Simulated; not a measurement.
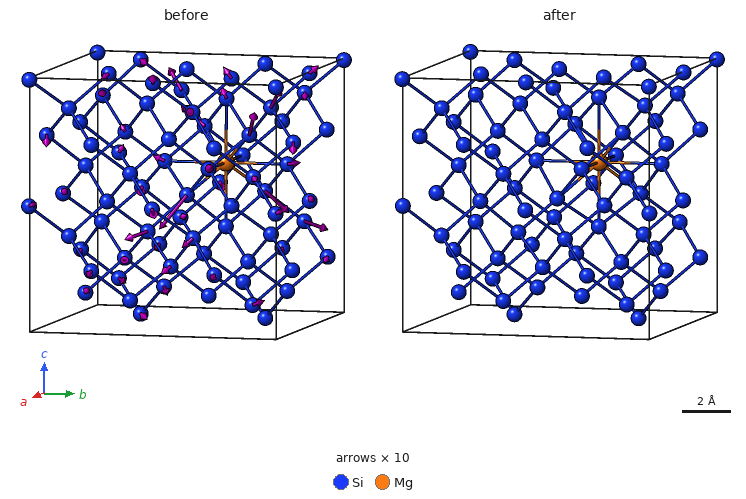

The structure of a defect cell of composition Si64Mg (cell charge +1) before (left) and after (right) a relaxation, at one scale. The purple arrows give the displacements, 10 times their true length.

A ball-and-stick model of the cell of the calculation (origin shifted), seen slightly off an axis.

These are results of DFT, PBEsol, PAW, plane waves, not measurements. (plane-wave cutoff 420 eV; k-point mesh 1 × 1 × 1; mesh shifted by (0.25, 0.25, 0.25); collinear spin; atoms relaxed in a fixed cell; force threshold 0.03 eV/Å; at most 80 steps)

Summarise the run.

Answer. The atom that moves furthest is a Si atom (0.19 Å along [1 −2 −3]). By element the largest moves are Si 0.19 Å, Mg 0.04 Å. The cell stays as it was. Among the contacts that change: Mg–Si 2.299 → 2.500 Å, Si–Si 2.259 → 2.440 Å, Mg–Si 2.347 → 2.506 Å, Si–Si 2.301 → 2.437 Å. Among the angles between lasting bonds that change: Si–Si–Si 106.9° → 114.6°, Si–Si–Si 105.8° → 112.3°, Si–Si–Si 108.8° → 114.6°. After 3 geometry steps the energy has fallen by 1.516 eV per cell of the calculation. The largest force component goes from 2.7 to 0.012 eV/Å.

Limits of the set-up: the cell is charged, on a uniform background, and energies carry no finite-size correction.

Time and hardware: the PBEsol relaxation behind this (65 atoms in its input) took 4.4 s (wall time) on one NVIDIA GB200 GPU, with 8 threads of Arm Neoverse V2. The command was `dft run in.yaml --threads 8 --pin off --max-ram 118750MiB --runs-dir r --events-out ev --progress --plain --backend cuda --devices 0, --max-vram 170GiB`. The host was shared, so the time is rough. The program was a development build.
